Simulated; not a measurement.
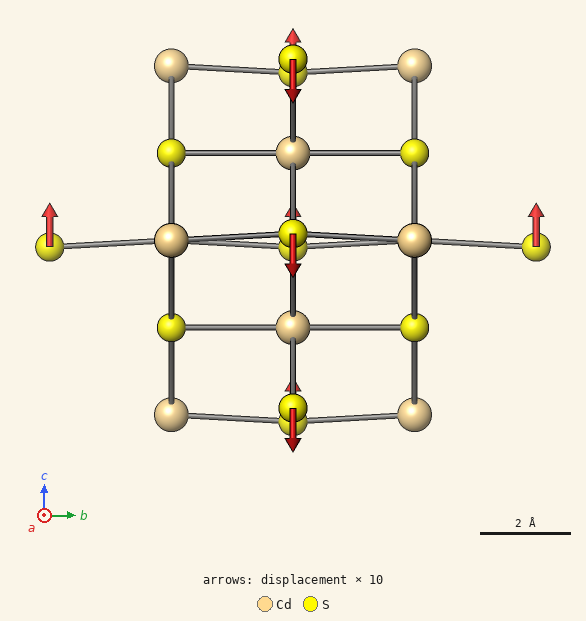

A relaxation of a crystal of CdS (a generated structure, set up in Pmma). The starting structure is drawn; red arrows show the displacements (the part carried along by the change of the cell is left out), magnified 10 times.

A ball-and-stick model of the atoms within 5.8 Å of the atom that moves most (axes of the cell of the calculation), seen along the a axis.

All numbers below come from DFT PBE, scalar-relativistic, plane waves, PAW. Set-up: plane-wave cutoff 420 eV; k-point mesh 6 × 8 × 10; occupations gaussian; smearing width 0.01 eV; no spin polarisation; cell and atoms relaxed; force threshold 0.01 eV/Å; at most 80 steps.

Which element moves most?

Answer. Sulfur: up to 0.10 Å, against 0.00 Å for cadmium.

Describe the change and its energy.

Answer. The largest moves relative to the cell, 0.10 Å, are those of S atoms. Cd stays in place. The volume changes by −0.4 %, with a 7.800 → 7.768 Å (−0.4 %), b 5.458 → 5.497 Å (+0.7 %), c 3.915 → 3.888 Å (−0.7 %). Among the contacts that change: Cd–S 2.872 → 2.783 Å, Cd–S 2.658 → 2.713 Å, Cd–S 2.764 → 2.748 Å, Cd–S 2.733 → 2.749 Å. Bond angles that change, for instance: Cd–S–Cd 173.6° → 177.9°, S–Cd–S 173.6° → 177.9°, Cd–S–Cd 85.5° → 88.5°. The space group stays Pmma (No. 51). After 4 accepted moves (5 points after the start) the energy has fallen by 10.0 meV per cell of the calculation. The largest force component goes from 0.078 to 0.0015 eV/Å. The pressure goes from 0.00 to −0.02 GPa. At 1 point the geometry stayed and the basis and grid were re-selected for the new cell (energy shift of 0.2 meV per cell of the calculation at most each time).

The PBE cell relaxation behind this (8 atoms in its input) took 6.6 min of wall time on one thread of Arm Neoverse V2, with a peak memory of 0.99 GiB. Launch command: `dft run input.yaml --threads 1 --pin off --max-ram 2560MiB --backend cpu --events-out ev --progress --plain --runs-dir out`. The host was shared with other jobs. The program was a development build.
